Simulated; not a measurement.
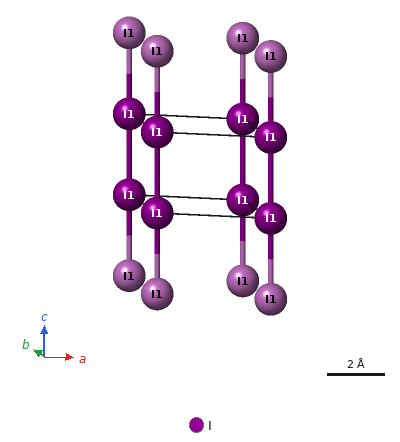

Fig. 1: The structure as given in the input (ball-and-stick view of the cell of the calculation, seen slightly off an axis; neighbours outside the cell are drawn fainter; atoms are numbered from 1 in the order of the input). An atom can appear more than once, as a periodic image. Near neighbours in the periodic cell (some may lie outside the picture): I has 2 I at 2.91 Å.

## Band-structure calculation, with input and output: I

System: I (P6/mmm, 1 atom in the cell).
Method: DFT, PBE, PAW with the program's default frozen-core files, scalar-relativistic, no spin polarisation.

It belongs to a series of runs on one base structure; here: volume scaled by 0.85, PAW files. Figures and captions count atoms from 1; the log counts them from 0 in places.

Input:
```yaml
crystal:
  lattice:
    - [4.2052026494, 0.0, 0.0]
    - [-2.1026013247, 3.6418123224, 0.0]
    - [0.0, 0.0, 2.9120395907]
  atoms:
    - { symbol: I, position: [0.0, 0.0, 0.0] }
kpoints:
  mp_grid: { grid: [12, 12, 12] }
  band_path:
    path:
      - [0.0, 0.0, 0.0]
      - [0.5, 0.0, 0.0]
      - [0.3333333333, 0.3333333333, 0.0]
      - [0.0, 0.0, 0.0]
      - [0.0, 0.0, 0.5]
      - [0.5, 0.0, 0.5]
      - [0.3333333333, 0.3333333333, 0.5]
      - [0.0, 0.0, 0.5]
      - [0.5, 0.0, 0.5]
    npoints: 8
scf:
  occupations: { method: fermi_dirac, width: 0.08 }
hamiltonian:
  xc: pbe
  pseudopotentials: { kind: paw }
output:
  forces: true
  stress: true
  eigenvalues: true
  populations: true
  dos: { projected: true, de: 0.2, e_range: [-14, 8] }
  write_density: true
  write_potential: true
  elf: true
  volumetric_format: npy
```

Run on 1 thread of Arm Neoverse V1, 112 GiB of memory available, shared host.

Launch command:
```bash
dft run input.yaml --threads 1 --pin off --max-ram 2048MiB --backend cpu --events-out ev --progress --plain --runs-dir out
```

What the program printed:
```
Engine: dft, aarch64-unknown-linux-gnu
Pseudopotentials: kind: paw
Pseudopotential: I, paw, valence charge 17, recommended cutoff 420 eV (normal), I.paw
Functional definition: PBE
  parameter kappa = 0.804
  parameter beta = 0.06672455060314922
  exchange = pbe_x(kappa = kappa, mu = beta*pi^2/3)
  correlation = pbe_c(beta = beta)
Crystal: 1 atoms, lattice volume = 44.597 Å³
Basis set: ecut = 420 eV, 855 PW (Γ), exchange–correlation on 60×60×40 points (8 copies of the dense FFT grid, shifted against one another)
Bands: 13, of which v1, the nominal top of the filled ones, is band 9 counted from 1 (8 counted from 0)
Symmetry: 24 space group operations
Space group: P6/mmm (ITA 191), of the structure as read, at distance tolerance 3.5e-5 Å
k-points: 133 of 1728
Non-local potential: I, projectors of the file, l = 0: 2, l = 1: 2, l = 2: 2, l = 3: 2
PAW form: soft (Blöchl's): semilocal exchange-correlation on the pseudo side does not see the compensation charge
PAW one-centre angular grid: I, 590 points (default); XC on 64 Gauss nodes
Initial density: superposition of atomic densities (neutral atoms: chi_scale 0, normalization atom), corrected by the library's trained network
Initial wavefunctions: pseudopotential atomic-orbital guess
Functional: x = pbe(κ = 0.804, μ = 0.2195149727645171), c = pbe(β = 0.06672455060314922)
SCF iter   1: F=—  HF=-7512.827024 eV  |F-HF|=—  |Δ(HF+E_count)|=         —  Δρ=2.13e-3  dr2=2.68e-3  ethr=1.77e-3  ⟨swp⟩=6.1  Hψ=11770  notcnv=0
preconditioner: auto → none  [metal: Δε(μ)=0.002 eV  Ē_g=13.080 eV  σ=0.080 eV  W_gap=0.01  n_scr=8 (ndim 8)  ℏωp=14.7 eV  f_vac=0.134  D(μ)=0.67/eV (n_scr^D=0)  sad-step TF]
SCF iter   2: F=—  HF=-7512.826263 eV  |F-HF|=—  |Δ(HF+E_count)|=   7.61e-4  Δρ=1.15e-3  dr2=9.14e-4  ethr=1.58e-5  ⟨swp⟩=1.6  Hψ=3079  notcnv=0
SCF iter   3: F=—  HF=-7512.826098 eV  |F-HF|=—  |Δ(HF+E_count)|=   1.65e-4  Δρ=3.96e-4  dr2=6.97e-5  ethr=5.37e-6  ⟨swp⟩=2.0  Hψ=2195  notcnv=0
SCF iter   4: F=—  HF=-7512.826059 eV  |F-HF|=—  |Δ(HF+E_count)|=   3.87e-5  Δρ=1.24e-4  dr2=8.32e-6  ethr=4.10e-7  ⟨swp⟩=2.1  Hψ=2826  notcnv=0
SCF iter   5: F=—  HF=-7512.826061 eV  |F-HF|=—  |Δ(HF+E_count)|=   1.42e-6  Δρ=8.11e-5  dr2=2.47e-6  ethr=4.90e-8  ⟨swp⟩=2.0  Hψ=2821  notcnv=0
SCF iter   6: F=—  HF=-7512.826059 eV  |F-HF|=—  |Δ(HF+E_count)|=   1.23e-6  Δρ=3.38e-5  dr2=4.52e-7  ethr=1.45e-8  ⟨swp⟩=2.2  Hψ=2838  notcnv=0
SCF iter   7: F=-7512.826059 eV  HF=-7512.826059 eV  |F-HF|=3.45e-8  |Δ(HF+E_count)|=   2.50e-7  Δρ=9.97e-6  dr2=3.63e-8  ethr=5.88e-10  ⟨swp⟩=10.6  Hψ=12367  notcnv=0
SCF 1 converged in 7 iterations: F = -7512.826059 eV  dr2 = 3.63e-8
  greatest PAW one-centre occupation: 0.999 electrons in one spin orbital (limit 2), on the I atom at site 0 (counted from 0), in its partial waves of l = 2
NSCF: frozen V_eff on 65 k-points
SCF converged after 7 iterations
Free energy (F): -7512.826059 eV
Harris-Foulkes:  -7512.826059 eV  (|F-HF|=3.45e-8)
Internal energy: -7512.811378 eV  (E = F + TS)
E sigma→0 (E₀):  -7512.818719 eV
Entropy (-TS):   -0.014681 eV (-14.681 meV/atom)
Fermi energy:    4.583106 eV
--- Per-component energies (eV) ---
  E_band       = -406.437229
  E_kinetic    = 188.371485
  E_local      = -2111.792835  (includes V_loc(G=0)·N_el)
  E_nonlocal   = -91.868566
  E_hartree    = 1075.381348
  E_xc         = -127.688657
  E_vxc        = -128.013573  (∫ρ·V_xc dr)
  E_paw        = -4814.742543  (= ΣΔE_a)
  E_vpaw       = -413.901709  (= ΣTr[D̂ρ^β])
  E_aug_tail   = -0.000006  (compensation charges beyond the density's cutoff)
  E_ewald      = -1630.471603
  E_smearing   = -0.014681  (= −TS)
  E_closure    = 0.000000  (closes the sum)
  Σ components = -7512.826059   (vs F -7512.826059, Δ=0.00e0)
--- Forces (eV/Å), atoms counted from 1 ---
  atom   1  I      0.00000000     0.00000000     0.00000000
  max |Σ_I F_I| component: 1.64e-32 eV/Å
--- Stress (GPa, compression-positive) ---
        0.971409       0.000000       0.000000
        0.000000       0.971409       0.000000
        0.000000       0.000000       0.974710
  P = ⅓ Tr σ = 0.9725 GPa (9.725 kbar)
--- Band table (eV; the first three rows and the last of 133) ---
  k-point 0: bands = ["-40.5400", "-40.3804", "-40.3804", "-40.1026", "-40.1026", "-9.0496", "3.0314", "3.0314", "7.9574", "8.8900", "12.5701", "12.5701", "14.5028"]
  k-point 1: bands = ["-40.5339", "-40.3820", "-40.3820", "-40.1025", "-40.1025", "-8.9401", "3.1309", "3.1309", "6.8841", "9.0095", "12.6789", "12.6789", "15.3185"]
  k-point 2: bands = ["-40.5170", "-40.3863", "-40.3863", "-40.1021", "-40.1021", "-8.6164", "3.4181", "3.4181", "4.8137", "9.3557", "13.0039", "13.0039", "15.6693"]
  k-point 132: bands = ["-40.4474", "-40.4042", "-40.4042", "-40.1003", "-40.1003", "-6.1461", "-0.8209", "3.6515", "3.6515", "10.0566", "10.0566", "15.7492", "15.7492"]
--- Löwdin populations: 1 site ---
  site symbol       q [e]
     0      I     16.9614
  spilling = 0.002272 (of n_electrons = 17.000000)
```

File dos.tsv:
```
# E-E_F[eV]	g_bin_mean(E)[states/eV]	N(E)
# format = dft-dos/2
# fermi_ev = 4.583106
# fermi_mp_grid = 12 12 12
# fermi_mp_shift = 0 0 0
# tetrahedron_fermi_ev = 4.461911
# g_bin_mean(E): the states in a bin one row spacing wide, centred on E, divided by that spacing. States that the method places at a single energy (under output.dos.method: tetrahedron, those of a tetrahedron whose four corners have one energy) are counted whole in the row whose bin holds that energy (on the edge of two bins, in the lower row). The sum of g_bin_mean over a run of rows, times the row spacing, is the number of states from half a spacing under the first of them to half a spacing over the last (a plain sum, not the trapezoid rule).
-14.000000	0.000000e0	1.000000e1
-13.800000	0.000000e0	1.000000e1
-13.600000	1.802971e-1	1.000163e1
-13.400000	1.084593e0	1.010863e1
-13.200000	1.415402e0	1.043416e1
-13.000000	8.889826e-1	1.063013e1
-12.800000	6.520802e-1	1.077987e1
-12.600000	6.275274e-1	1.090811e1
-12.400000	5.520425e-1	1.102817e1
-12.200000	5.068377e-1	1.113087e1
-12.000000	5.071542e-1	1.123224e1
-11.800000	5.096515e-1	1.133384e1
-11.600000	5.130537e-1	1.143622e1
-11.400000	5.223594e-1	1.153883e1
-11.200000	6.858506e-1	1.165394e1
-11.000000	9.452873e-1	1.182815e1
-10.800000	4.088807e-1	1.198391e1
-10.600000	0.000000e0	1.200000e1
-10.400000	0.000000e0	1.200000e1
-10.200000	0.000000e0	1.200000e1
-10.000000	0.000000e0	1.200000e1
-9.800000	0.000000e0	1.200000e1
-9.600000	0.000000e0	1.200000e1
-9.400000	0.000000e0	1.200000e1
-9.200000	0.000000e0	1.200000e1
-9.000000	0.000000e0	1.200000e1
-8.800000	0.000000e0	1.200000e1
-8.600000	0.000000e0	1.200000e1
-8.400000	0.000000e0	1.200000e1
-8.200000	0.000000e0	1.200000e1
-8.000000	0.000000e0	1.200000e1
-7.800000	0.000000e0	1.200000e1
-7.600000	0.000000e0	1.200000e1
-7.400000	0.000000e0	1.200000e1
-7.200000	0.000000e0	1.200000e1
-7.000000	0.000000e0	1.200000e1
-6.800000	0.000000e0	1.200000e1
-6.600000	0.000000e0	1.200000e1
-6.400000	0.000000e0	1.200000e1
-6.200000	0.000000e0	1.200000e1
-6.000000	0.000000e0	1.200000e1
-5.800000	5.654019e-3	1.200000e1
-5.600000	1.479725e-1	1.201008e1
-5.400000	5.164715e-1	1.207471e1
-5.200000	5.829648e-1	1.219333e1
-5.000000	4.735001e-1	1.230220e1
-4.800000	2.525480e-1	1.237215e1
-4.600000	2.367348e-1	1.241950e1
-4.400000	2.367349e-1	1.246684e1
-4.200000	2.367351e-1	1.251419e1
-4.000000	2.367352e-1	1.256154e1
-3.800000	2.353890e-1	1.260888e1
-3.600000	4.916493e-1	1.266788e1
-3.400000	1.007491e0	1.281695e1
-3.200000	1.092684e0	1.304521e1
-3.000000	1.036384e0	1.325483e1
-2.800000	1.049335e0	1.346207e1
-2.600000	9.532547e-1	1.366728e1
-2.400000	8.008581e-1	1.383909e1
-2.200000	9.171948e-1	1.400208e1
-2.000000	1.615261e0	1.424401e1
-1.800000	2.255472e0	1.463771e1
-1.600000	2.409862e0	1.518375e1
-1.400000	1.475579e0	1.550868e1
-1.200000	1.280443e0	1.578857e1
-1.000000	1.084255e0	1.601837e1
-0.800000	1.134642e0	1.623749e1
-0.600000	1.147641e0	1.646915e1
-0.400000	1.103672e0	1.669402e1
-0.200000	1.096095e0	1.691328e1
0.000000	8.412118e-1	1.711694e1
0.200000	5.362423e-1	1.725182e1
0.400000	2.166703e-1	1.732444e1
0.600000	1.630264e-1	1.735777e1
0.800000	1.629838e-1	1.739037e1
1.000000	1.629844e-1	1.742297e1
1.200000	1.629851e-1	1.745556e1
1.400000	1.629857e-1	1.748816e1
1.600000	1.629863e-1	1.752076e1
1.800000	1.629870e-1	1.755336e1
2.000000	1.629876e-1	1.758595e1
2.200000	1.629883e-1	1.761855e1
2.400000	1.900329e-1	1.765227e1
2.600000	2.954444e-1	1.769999e1
2.800000	3.195765e-1	1.776390e1
3.000000	3.195858e-1	1.782782e1
3.200000	3.195953e-1	1.789174e1
3.400000	2.955590e-1	1.795552e1
3.600000	8.595526e-2	1.799951e1
3.800000	0.000000e0	1.800000e1
4.000000	0.000000e0	1.800000e1
4.200000	0.000000e0	1.800000e1
4.400000	8.624474e-3	1.800020e1
4.600000	4.334974e-2	1.800540e1
4.800000	1.118178e-1	1.801787e1
5.000000	2.755269e-1	1.805541e1
5.200000	5.953192e-1	1.813953e1
5.400000	8.159726e-1	1.828481e1
5.600000	9.258533e-1	1.846126e1
5.800000	9.061682e-1	1.864675e1
6.000000	9.289240e-1	1.882821e1
6.200000	1.019097e0	1.902062e1
6.400000	1.222511e0	1.924727e1
6.600000	1.213922e0	1.949020e1
6.800000	1.138039e0	1.973560e1
7.000000	8.771866e-1	1.992587e1
7.200000	1.003922e0	2.011202e1
7.400000	1.158412e0	2.033019e1
7.600000	1.284585e0	2.057321e1
7.800000	1.358996e0	2.084095e1
8.000000	1.273954e0	2.111509e1
```

File populations.tsv:
```
# site	symbol	l	j	q
# orbitals = lowdin
# n_electrons = 17.000000
# spilling = 0.002272
0	I	0_5S	-	1.973240
0	I	1_5P	-	4.988329
0	I	2_4D	-	9.999810
```

File rho_z.tsv:
```
# z_ang	rho[e/angstrom^3]
# format = dft-planar-average/11
# lattice	4.205202649	0.000000000	0.000000000
# lattice	-2.102601325	3.641812322	0.000000000
# lattice	0.000000000	0.000000000	2.912039591
# sites	1
# site	53	0.000000000	0.000000000	0.000000000
0.000000	1.079156e0
0.145602	9.965920e-1
0.291204	7.808592e-1
0.436806	5.192101e-1
0.582408	3.144343e-1
0.728010	2.061687e-1
0.873612	1.509020e-1
1.019214	1.120304e-1
1.164816	8.644901e-2
1.310418	7.197375e-2
1.456020	6.750512e-2
1.601622	7.197375e-2
1.747224	8.644901e-2
1.892826	1.120304e-1
2.038428	1.509020e-1
2.184030	2.061687e-1
2.329632	3.144343e-1
2.475234	5.192101e-1
2.620836	7.808592e-1
2.766438	9.965920e-1
```

File v_z.tsv:
```
# z_ang	v_es[eV]	v_tot[eV]
# format = dft-planar-average/11
# xc	pbe
# density_cutoff_ev	1680
# datasets	I=:simpson_from_first_knot:soft
# lattice	4.205202649	0.000000000	0.000000000
# lattice	-2.102601325	3.641812322	0.000000000
# lattice	0.000000000	0.000000000	2.912039591
# sites	1
# site	53	0.000000000	0.000000000	0.000000000
0.000000	4.638478e0	-5.381084e0
0.145602	4.493490e0	-5.445426e0
0.291204	4.183029e0	-5.495391e0
0.436806	3.991250e0	-5.247492e0
0.582408	4.184695e0	-4.450911e0
0.728010	4.886569e0	-3.056740e0
0.873612	5.992903e0	-1.246505e0
1.019214	7.153212e0	5.746072e-1
1.164816	7.984481e0	1.967606e0
1.310418	8.409548e0	2.710582e0
1.456020	8.540557e0	2.903664e0
1.601622	8.409548e0	2.710582e0
1.747224	7.984481e0	1.967606e0
1.892826	7.153212e0	5.746072e-1
2.038428	5.992903e0	-1.246505e0
2.184030	4.886569e0	-3.056740e0
2.329632	4.184695e0	-4.450911e0
2.475234	3.991250e0	-5.247492e0
2.620836	4.183029e0	-5.495391e0
2.766438	4.493490e0	-5.445426e0
```

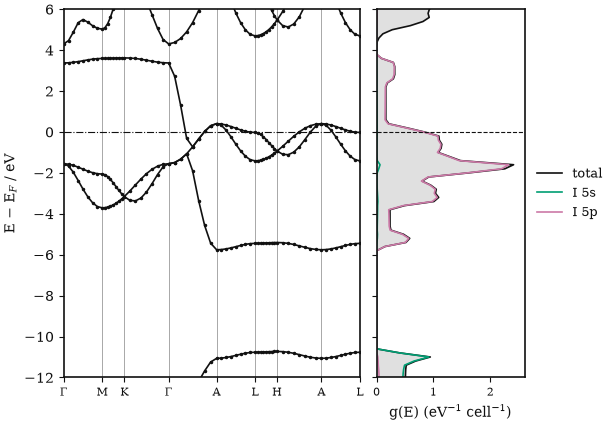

Fig. 2: Band structure along Γ–M–K–Γ–A–L–H–A–L and density of states (projected on Löwdin-orthogonalised atomic shells), with energies from the Fermi level. Bands cross the Fermi level: a metal at this level of theory.

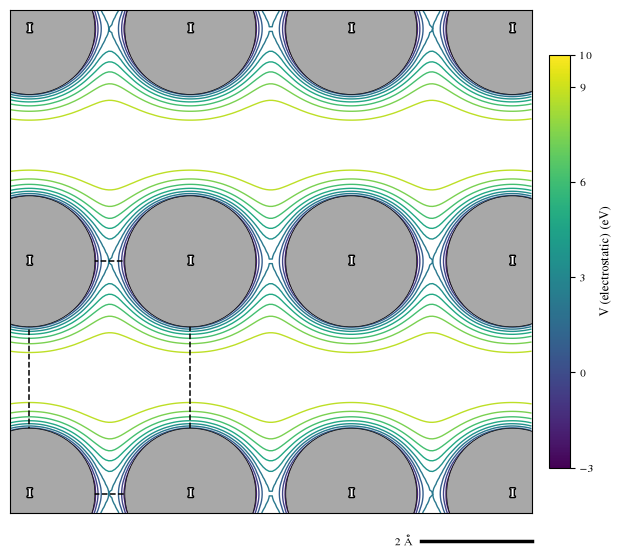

Fig. 3: Electrostatic potential energy of an electron on the (11̄0) plane of the conventional cell. Grey discs, where drawn, cover atomic cores. Atoms in the plane: I. Outside the cores the potential energy rises away from the atoms and is highest about 2.5 Å from the nearest atoms; outside the discs it spans about 12 eV, and its zero is arbitrary. The fields are those of the smooth PAW valence density.

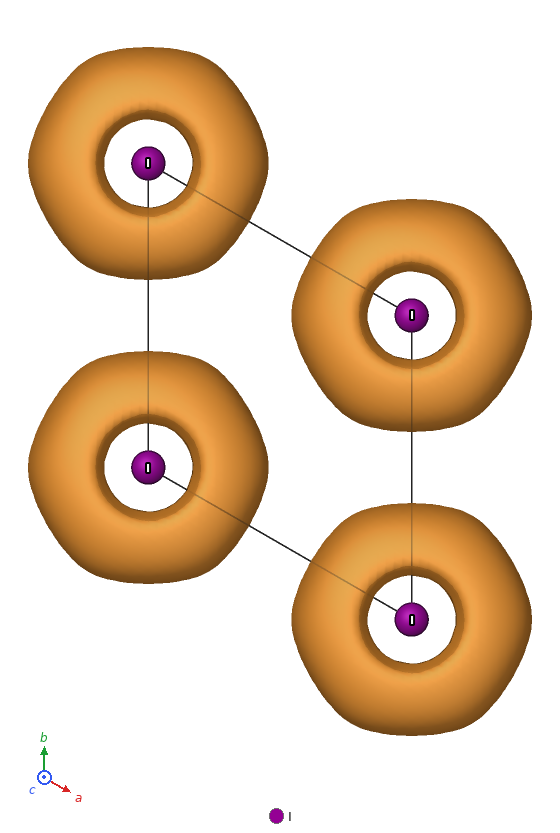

Fig. 4: Isosurface of the electron localisation function at 0.6 (orange), seen along the c axis. Only the valence region is drawn (cores and ρ < 0.01 e/Å³ removed). Sticks mark near contacts. The outline is the cell set on symmetry axes. Profiles from the grid: I–I (2.91 Å): the ELF is about 0.45 at the midpoint.

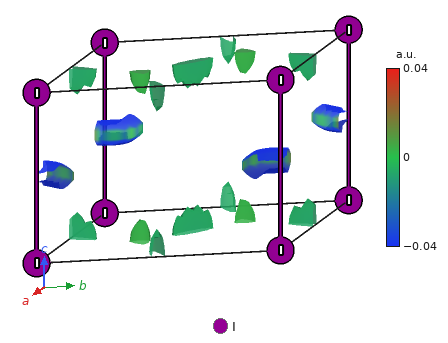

Fig. 5: Non-covalent interaction (NCI) plot: the surface where the reduced density gradient is 0.4, for densities under 0.05 a.u., coloured by sign(λ₂)ρ; seen slightly off an axis. The outline is the cell set on symmetry axes.

Summary:

| quantity | value |
| --- | --- |
| outcome | converged |
| space group (tolerance 0.01 Å) | P6/mmm (191) |
| electrons treated | 17 |
| free energy | −7512.8261 eV |
| Fermi energy | 4.583 eV |
| pressure | 0.97 GPa |
| electronic character | metal |
| largest force (length of the vector) | under 0.001 eV/Å |
| wall time | 7 s |
| peak memory | 0.34 GiB |

The cell holds an odd number of electrons but the run has no spin polarisation.
